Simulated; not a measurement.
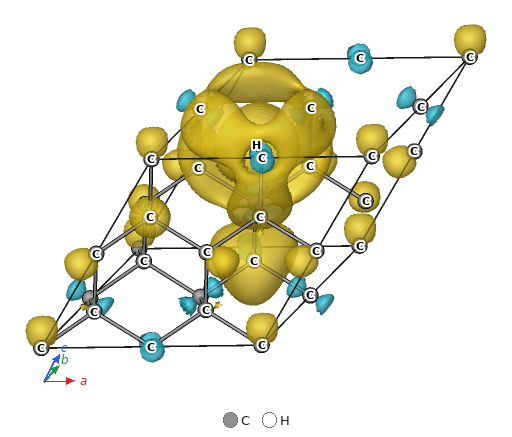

Figure. HC16 (cell with a defect). Isosurfaces of the spin density (up minus down) at +0.01 (yellow) and −0.01 e/Å³ (cyan), seen at an oblique angle. Sticks mark near contacts.

Spin-polarised.

Level of theory: DFT PBE, scalar-relativistic, plane waves, PAW.

Core electrons are frozen (PAW), and the valence fields are smoothed inside the atomic spheres.

```yaml
crystal:
  lattice:
    - [0.00000, 3.57000, 3.57000]
    - [3.57000, 0.00000, 3.57000]
    - [3.57000, 3.57000, 0.00000]
  atoms:
    - { symbol: C, position: [0.00013, 0.99916, 0.00140] }
    - { symbol: C, position: [0.12259, 0.12163, 0.12811] }
    - { symbol: C, position: [0.00013, 0.99916, 0.49976] }
    - { symbol: C, position: [0.12553, 0.12457, 0.62517] }
    - { symbol: C, position: [0.99955, 0.49990, 0.00050] }
    - { symbol: C, position: [0.12259, 0.62751, 0.12811] }
    - { symbol: C, position: [0.00013, 0.50079, 0.49976] }
    - { symbol: C, position: [0.12260, 0.62750, 0.62224] }
    - { symbol: C, position: [0.50086, 0.99860, 0.00049] }
    - { symbol: C, position: [0.62848, 0.12162, 0.12812] }
    - { symbol: C, position: [0.50176, 0.99916, 0.49976] }
    - { symbol: C, position: [0.62848, 0.12163, 0.62223] }
    - { symbol: C, position: [0.50086, 0.49989, 0.00049] }
    - { symbol: C, position: [0.62554, 0.62457, 0.12517] }
    - { symbol: C, position: [0.50086, 0.49990, 0.49919] }
    - { symbol: C, position: [0.62848, 0.62751, 0.62223] }
    - { symbol: H, position: [0.37560, 0.37449, 0.87521] }
```

### Which atoms carry the moments, and with what signs?

The largest spin moments sit on H: +0.4 μB in one cell of 17 atoms, with smaller moments on other sites: C (up to +0.09 μB): with much of the spin spread outside that site. The cell of the calculation (17 atoms) carries 0.9 μB of net spin moment.

Timing: the PBE relaxation behind this (17 atoms in its input) needed 15 s of wall time on 2 threads of AMD EPYC 9R45 (Zen 5), with a peak memory of 0.48 GiB. The command was `dft run input.yaml --threads 2 --pin off --max-ram 5120MiB --backend cpu --events-out ev --progress --plain --runs-dir out`. The host was shared, so the time is rough. The program was a development build.
